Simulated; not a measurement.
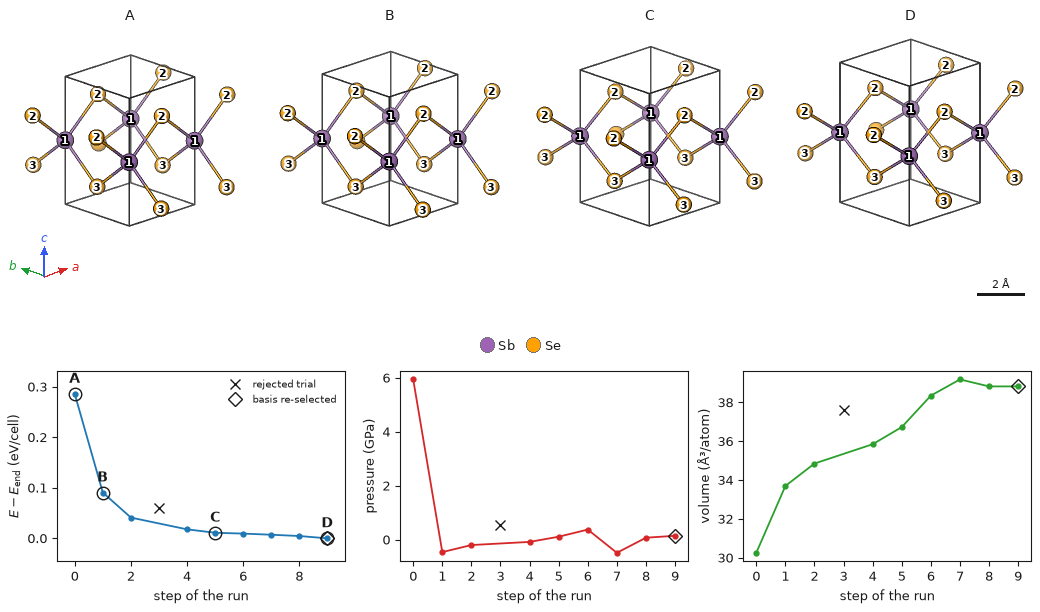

Frames of a relaxation of a crystal of SbSe₂ (a generated structure, set up in P-4m2) (coarse preliminary run), marked on the history of the run. A ball-and-stick model of the cell of the calculation, seen from a free direction.

Level of theory: DFT PBE, scalar-relativistic, plane waves, PAW. Settings: plane-wave cutoff 420 eV; k-point mesh 4 × 4 × 4; occupations gaussian; smearing width 0.1 eV; no spin polarisation; cell and atoms relaxed; force threshold 0.04 eV/Å; at most 70 steps.

Question: What happens along the run?

Answer: The largest moves relative to the cell, 0.28 Å, are those of Se2 and Se3. Se3 goes along +c. Sb stays in place. The drawn cell changes as follows: a = b 3.941 → 4.267 Å (+8.3 %), c 5.844 → 6.399 Å (+9.5 %); the volume changes by +28.3 %. Among the contacts that change: Sb1–Se2 2.553 → 2.607 Å. Among the angles between lasting bonds that change: Sb1–Se3–Sb1 101.0° → 109.9°, Se2–Sb1–Se2 101.0° → 109.9°, Se2–Sb1–Se3 113.8° → 109.3°. The space group stays P-4m2 (No. 115). Over 7 accepted moves (9 points after the start) the energy falls by 0.286 eV per cell of the calculation. The largest force component goes from 0.66 to 0.016 eV/Å. Pressure: 5.94 GPa at the start and 0.15 GPa at the end. The line search rejected the trial step at point 3 of the run, counted from 0. At 1 point the geometry stayed and the basis and grid were re-selected for the new cell (energy shift of 4.6 meV per cell of the calculation at most each time). The run took 56 s on 1 thread of Arm Neoverse V1, on a shared host, peak memory 0.36 GiB. Energy changes below include the shifts from bases selected anew. From step 0 to 1: Se atoms move most (0.03 Å), volume +11.4 %, energy −0.195 eV per cell of the calculation. From step 1 to 5: Se atoms move most (0.21 Å), volume +9.0 %, energy −79.6 meV per cell of the calculation. From step 5 to 9: Se atoms move most (0.09 Å), volume +5.7 %, energy −11.1 meV per cell of the calculation.

Limits of the set-up: the k-point mesh may be coarse for a cell with partly filled bands.
